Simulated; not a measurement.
A series of calculations on Sr7BaZr8O24

## 1. Relaxation

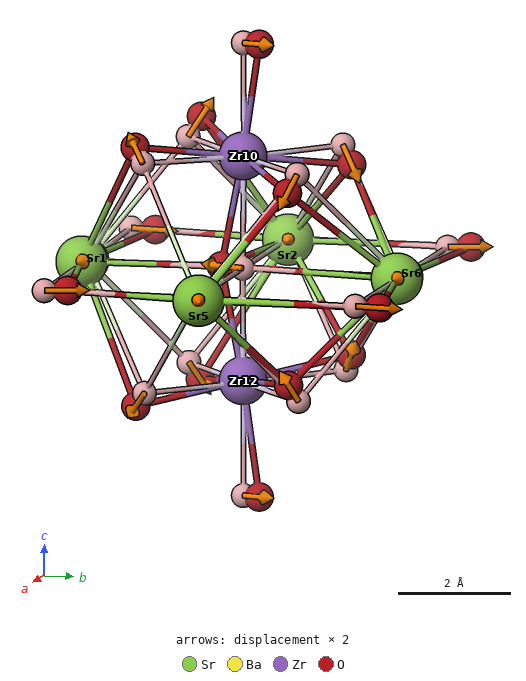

This is a relaxation of a defect cell of composition Sr₇BaZr₈O₂₄. The starting structure is drawn faded, the final one solid; orange arrows show the displacements, 2 times their true length.

The picture is a ball-and-stick view of the atoms within 4.2 Å of the atom that moves most (axes of the larger cell on standard axes (2 times the calculation's cell)), seen slightly off an axis.

Level of theory: DFT, PBEsol, PAW, plane waves. (plane-wave cutoff 420 eV; k-point mesh 1 × 1 × 1; mesh shifted by (0.25, 0.25, 0.25); no spin polarisation; atoms relaxed in a fixed cell; force threshold 0.03 eV/Å; at most 80 steps)

Which element moves most?

Answer. Oxygen: up to 0.46 Å, against 0.22 Å for strontium.

What happened in the run?

Answer. The largest moves, 0.46 Å, are those of O atoms. Largest moves by element: O 0.46 Å, Sr 0.22 Å, Ba 0.12 Å, Zr 0.05 Å. The lattice vectors keep their values. Some distances before and after: O–Sr 2.915 → 3.472 Å, O–Sr 2.934 → 3.460 Å, O–Sr 2.918 → 3.425 Å, O–Sr 2.951 → 3.439 Å. Bond angles that change, for instance: Zr–O–Zr 178.5° → 155.3°, Sr–O–Sr 179.9° → 161.0°, Sr–O–Sr 89.3° → 107.3°. The energy falls by 1.963 eV per cell of the calculation in 9 geometry steps. Largest force component: 1.4 eV/Å at the start, 0.026 eV/Å at the end. Cost: 8.1 s on 1 × NVIDIA GB300 Max-Q with 8 threads of Arm Neoverse-V2, peak memory 1.9 GiB.

Limits of the set-up: the periodic images lie only 8.3 Å apart, so the values are limited by the cell's size.

## 2. Relaxation

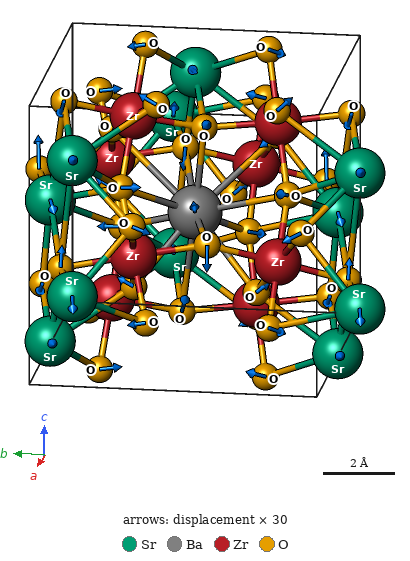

This is a relaxation of a defect cell of composition Sr₇BaZr₈O₂₄. The starting structure is drawn; blue arrows show the displacements, magnified 30 times.

The picture is a ball-and-stick view of the cell of the calculation, seen from a free direction.

The calculation used DFT, HSE06, PAW, plane waves. Settings: plane-wave cutoff 420 eV; k-point mesh 1 × 1 × 1; mesh shifted by (0.25, 0.25, 0.25); no spin polarisation; atoms relaxed in a fixed cell; force threshold 0.03 eV/Å; at most 80 steps.

Q: Which element moves most?

A: Oxygen: up to 0.035 Å, against 0.025 Å for strontium.

Q: What did the optimiser do to the structure, and how much energy did it gain?

A: An O atom moves most: 0.035 Å along +c. By element the largest moves are O 0.035 Å, Sr 0.025 Å, Ba 0.013 Å, Zr 0.005 Å. The cell stays as it was. Some distances before and after: O–Sr 3.240 → 3.186 Å, O–Sr 2.688 → 2.731 Å, O–Sr 3.267 → 3.224 Å, O–Sr 3.214 → 3.172 Å. Over 4 geometry steps the energy falls by 19.8 meV per cell of the calculation. The largest force component goes from 0.08 to 0.025 eV/Å. The run took 20 s on 1 × NVIDIA GB300 Max-Q with 8 threads of Arm Neoverse-V2, peak memory 2.7 GiB.

Limits of the set-up: the periodic images lie only 8.3 Å apart, so the values are limited by the cell's size.

## 3. Defect

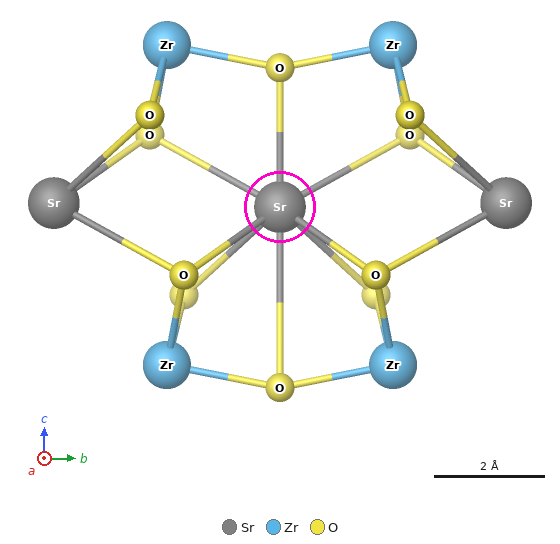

Perfect SrZrO3. Style: ball-and-stick. Shown: the atoms within 4.6 Å of one point, in a slice 5.0 Å thick across the line of sight, along the a axis.

Level of theory: DFT, HSE06, PAW, plane waves. (plane-wave cutoff 420 eV; k-point mesh 1 × 1 × 1; mesh shifted by (0.25, 0.25, 0.25); no spin polarisation) Fermi-Dirac smearing of 0.01 eV. The axes drawn are those of the host's conventional cell.

A strontium atom is replaced by barium at the ringed place, in charge state 0. The supercell has 40 sites, and the atoms are relaxed at the host's cell.

How do the neighbours respond?

In the host the Sr atom has 8 O at 2.56 to 2.94 Å; the Ba atom ends with 9 O at 2.64 to 3.09 Å. Of the host's atoms, an oxygen atom moves furthest from its site, by 0.12 Å. The Ba atom itself moves about 0.08 Å from where it was put, the exact value depending on how a shift of the host is counted.

The relaxed defect, seen from the same direction:

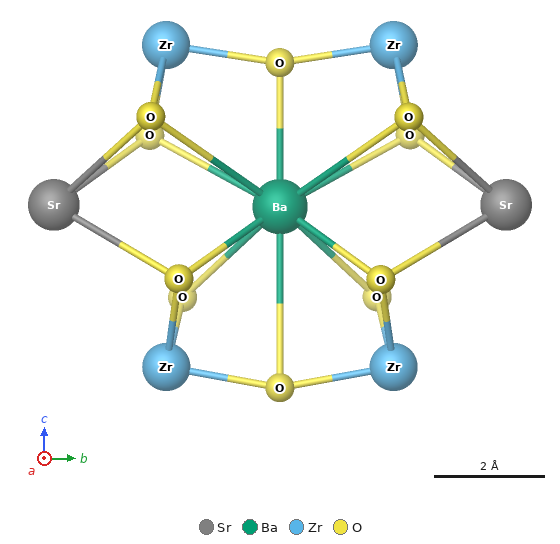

Limits of the set-up: the periodic images lie only 8.3 Å apart, so the values are limited by the cell's size.
